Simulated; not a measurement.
Consider Hg.

Input

```
crystal:
  lattice:
    - [3.0955948737, 0.0, 0.0]
    - [0.0, 3.0955948737, 0.0]
    - [0.0, 0.0, 3.0955948737]
  atoms:
    - { symbol: Hg, position: [0.5, 0.5, 0.5] }
basis:
  ecutwfc: 500
kpoints:
  mp_grid: { grid: [18, 18, 18] }
  band_path:
    path:
      - [[0.0, 0.0, 0.0], [0.0, 0.5, 0.0], [0.5, 0.5, 0.0], [0.0, 0.0, 0.0], [0.5, 0.5, 0.5], [0.0, 0.5, 0.0]]
      - [[0.5, 0.5, 0.5], [0.5, 0.5, 0.0]]
    npoints: 14
hamiltonian:
  xc: r2scan
scf:
  occupations: { method: gaussian, width: 0.1 }
  n_extra_bands: 6
output:
  forces: true
  stress: true
  eigenvalues: true
  populations: true
  dos: { projected: true, de: 0.02, nscf_kmesh: { grid: [22, 22, 22] } }
  bader: true
  write_density: true
  write_potential: true
  elf: true
  volumetric_format: npy
```

Launched as:

```sh
dft run input.yaml --threads 1 --pin off --max-ram 2048MiB --backend cpu --events-out ev --progress --plain --runs-dir out
```

Below, planes, directions and counts refer to the conventional cell (a = 3.10 Å, b = 3.10 Å, c = 3.10 Å, α = 90.00°, β = 90.00°, γ = 90.00°).

Space group Pm-3m; a structure generated by program, which may or may not match a known phase.

These are results of DFT r2SCAN, scalar-relativistic, plane waves, PAW, not measurements.

**What can the converged valence pseudo-density and electron localisation function tell about the bonding?**

Hg–Hg (3.10 Å): ρ at the midpoint is about 0.19 e/Å³; the ELF is about 0.15 at the midpoint (no localised pair shows between them).

**Does the calculation make it a metal, or give it a gap?**

It has no gap at the Fermi level in this calculation.

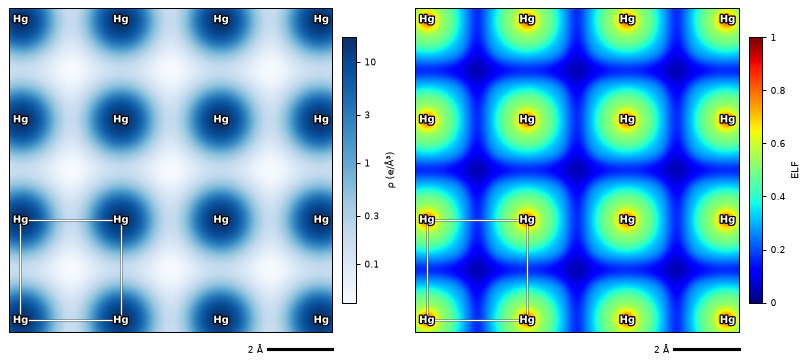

Computed valence pseudo-density and electron localisation function on the (100) plane of the conventional cell, in this order. 

The density is the valence pseudo-density of a PAW calculation; it isn't the true density close to the nuclei.

Timing: the r2SCAN single point behind this took 12 s of wall time on one thread of Intel Xeon 6975P-C (Granite Rapids), with a peak memory of 0.47 GiB. The host was shared, so the time is rough. The program was a development build.
